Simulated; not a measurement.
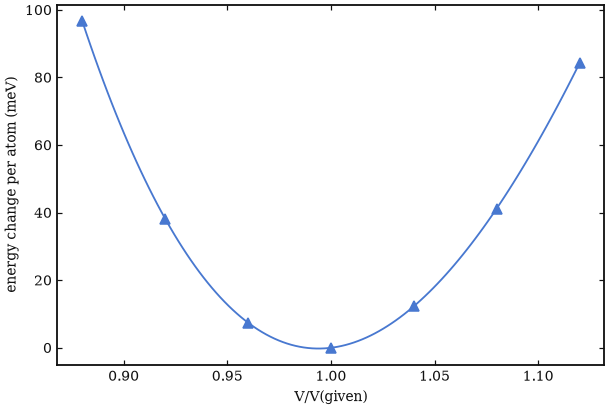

Plotted: energy change per atom against V/V(given).

Calculation: plane-wave DFT, scalar-relativistic PAW made under PBE with cores redone for the functional, no dispersion; the given relaxed cell is scaled uniformly, energy at zero smearing counts from the unscaled cell, pressure at the given Fermi-Dirac smearing is positive in compression. Level: PBE, no spin polarisation.

> For which of these solids was it computed?
A. Mg, Fd-3m (No. 227), 40.4 Å³/atom
B. Sr, P6_3/mmc (No. 194), 55.3 Å³/atom
C. Zr, Im-3m (No. 229), 22.9 Å³/atom
D. In, Im-3m (No. 229), 27.8 Å³/atom

C, Zr: energy change per atom from 0.00 meV to 96.71 meV, V0 22.79 Å³/atom, B0 87.6 GPa. The others give: In, energy change per atom from 0.00 meV to 53.33 meV, V0 27.7 Å³/atom, B0 34.7 GPa; Mg, energy change per atom from 0.00 meV to 23.86 meV, V0 40.33 Å³/atom, B0 11.1 GPa; Sr, energy change per atom from 0.00 meV to 33.34 meV, V0 55.25 Å³/atom, B0 11.5 GPa.

Cost: 28 timed runs behind this (PBE equation of state) took 1.7 to 9.5 s of wall time each (median 2.8 s), on one thread of Intel Xeon Platinum 8259CL (Skylake/Cascade Lake). The hosts were shared, and the program was a development build.
